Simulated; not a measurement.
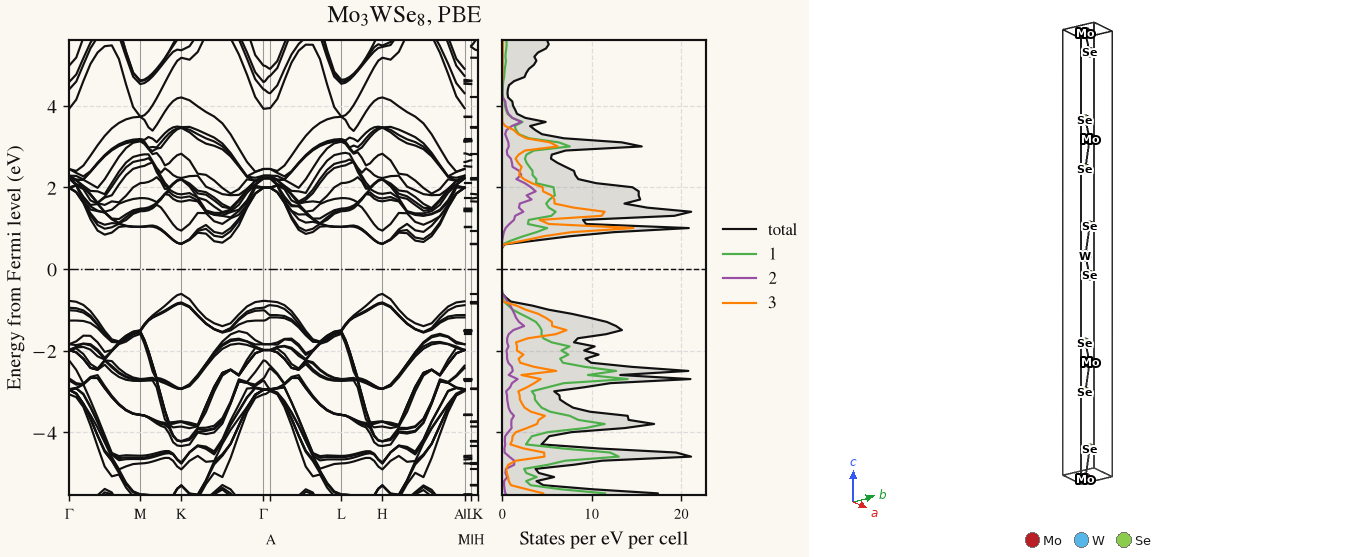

Band structure and density of states, beside the structure. Energies are counted from the Fermi level. The partial curves are projected on Löwdin-orthogonalised atomic shells.

System: Mo3WSe8, space group P-6m2 (No. 187), 12 atoms in the cell.

Method: DFT PBE, scalar-relativistic, plane waves, PAW, no spin polarisation, 12×12×1 k mesh, 420 eV cutoff, Gaussian smearing of 0.02 eV.

### The numbered curves are projections. Which is which? The candidates: Mo 4d, Se 4p, W 5d.

1 is Se 4p; 2 is W 5d; 3 is Mo 4d.

### Is there a gap? Give its size, its kind and where the band edges lie.

The material is gapped. The gap along this path is 1.22 eV and direct: both edges lie at K.

The structure is an invented one, so it need not be a known or stable phase. Spin-orbit coupling is left out, which matters for W.

The PBE single point behind this (12 atoms in its input) took 2.8 min of wall time on 4 threads of Arm Neoverse V2, with a peak memory of 2.3 GiB. The host was shared, and the program was a development build.
